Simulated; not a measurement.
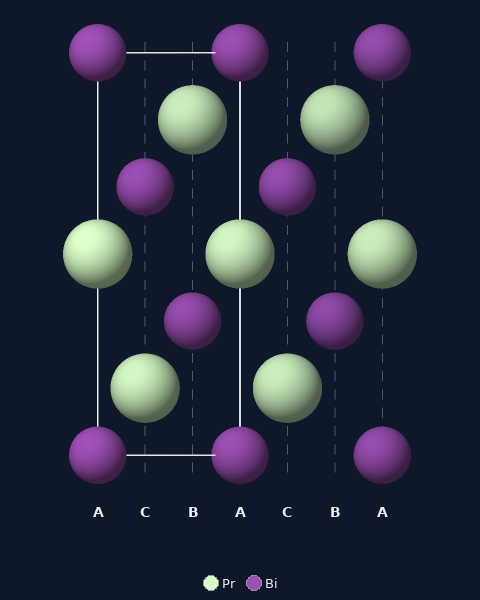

The picture looks along a close-packed row of the hexagonal mesh; [111] points upwards. The dashed lines mark the three columns A (0, 0), B (1/3, 2/3) and C (2/3, 1/3). The box is the hexagonal cell of the face-centred cubic lattice. The sequence starts with the first layer at or above the cell's origin.

The compound is PrBi, taken as the input geometry of an electronic-structure calculation (not necessarily at equilibrium).

Q: Give the sequence of layers in one repeat, with element and column.

A: Bi(A) – Pr(C) – Bi(B) – Pr(A) – Bi(C) – Pr(B) (six layers in 11.14 Å).

Timing: the run behind this (2 atoms in its input, 2 SCF iterations) took 10 s of wall time on 4 threads (processor not recorded). The program was a development build.
